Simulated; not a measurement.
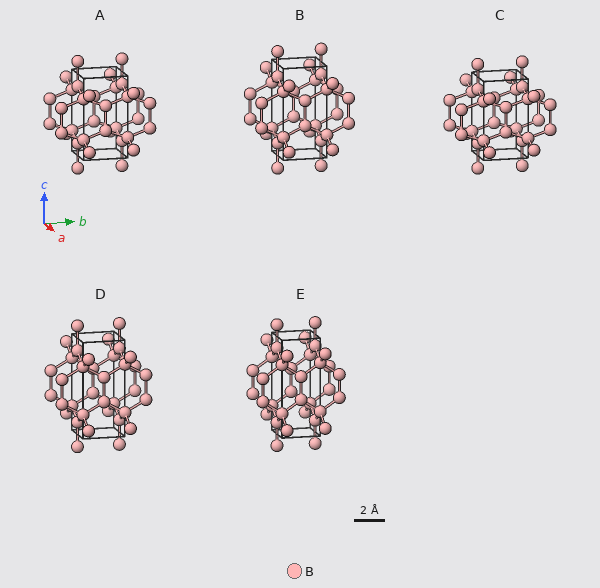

5 geometries from one relaxation of a crystal of B (a generated structure, set up in P4_2/mmc) (coarse preliminary run), in shuffled order. Style: ball-and-stick. Shown: the cell of the calculation, slightly off an axis.

All numbers below come from DFT PBE, scalar-relativistic, plane waves, PAW. Settings: plane-wave cutoff 420 eV; k-point mesh 6 × 6 × 4; occupations gaussian; smearing width 0.1 eV; no spin polarisation; cell and atoms relaxed; force threshold 0.04 eV/Å; at most 70 steps.

Q: Order the frames from highest to lowest energy.

A: E, D, B, A, C. They are steps 0, 2, 3, 5, 12, at +565 meV per atom, +316 meV per atom, +158 meV per atom, +19.5 meV per atom relative to the last. The largest moves relative to the cell, 0.22 Å, are those of B atoms. The drawn cell changes as follows: a = b 2.686 → 3.122 Å (+16.2 %), c 6.797 → 5.485 Å (−19.3 %); the volume changes by +9.0 %. Near-neighbour distances that change, for instance: B–B 1.613 → 1.739 Å, B–B 1.613 → 1.639 Å. Among the angles between lasting bonds that change: B–B–B 112.8° → 144.4°, B–B–B 123.6° → 107.8°, B–B–B 107.8° → 95.4°. The space group stays P4_2/mmc (No. 131). Over 10 accepted moves (12 points after the start) the energy falls by 565 meV per atom. The largest force component goes from 0.55 to 0.00071 eV/Å. The pressure goes from 33.34 to −0.02 GPa. The SCF was repeated twice at an unchanged geometry on a basis and grid sized afresh for the cell, which shifted the energy by 12.2 meV per atom at most. The run took 21 s on 1 thread of Arm Neoverse V1 (shared host), peak memory 0.3 GiB.

Limits of the set-up: the k-point mesh may be coarse for a cell with partly filled bands.
